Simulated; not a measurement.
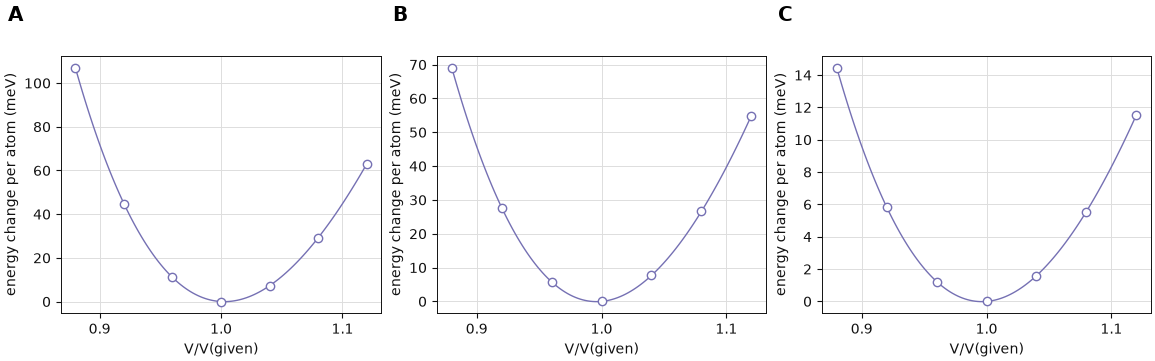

Each panel shows the energy change per atom against V/V(given) for one of these solids: Li, Fm-3m (No. 225), 19.0 Å³/atom; Lu, P6_3/mmc (No. 194), 25.7 Å³/atom; Sb, P6_3/mmc (No. 194), 25.7 Å³/atom.

Computed with an electronic-structure code: plane-wave DFT, scalar-relativistic PAW made under PBE with cores redone for the functional, no dispersion; the given relaxed cell is scaled uniformly, energy at zero smearing counts from the unscaled cell, pressure at the given Fermi-Dirac smearing is positive in compression. Level: LDA, no spin polarisation.

### Which panel belongs to which solid?

A is Sb (energy change per atom from 0 meV to 107 meV, V0 25.74 Å³/atom, B0 70.1 GPa); B is Lu (energy change per atom from 0.00 meV to 69.11 meV, V0 25.55 Å³/atom, B0 53.2 GPa); C is Li (energy change per atom from 0.00 meV to 14.46 meV, V0 18.92 Å³/atom, B0 15.1 GPa).

Time and hardware: 21 timed runs behind this needed 0.26 to 25 s of wall time each (median 6 s), on 2 threads of Arm Neoverse V1 (where recorded). Some hosts were shared with other jobs. The program was a development build.
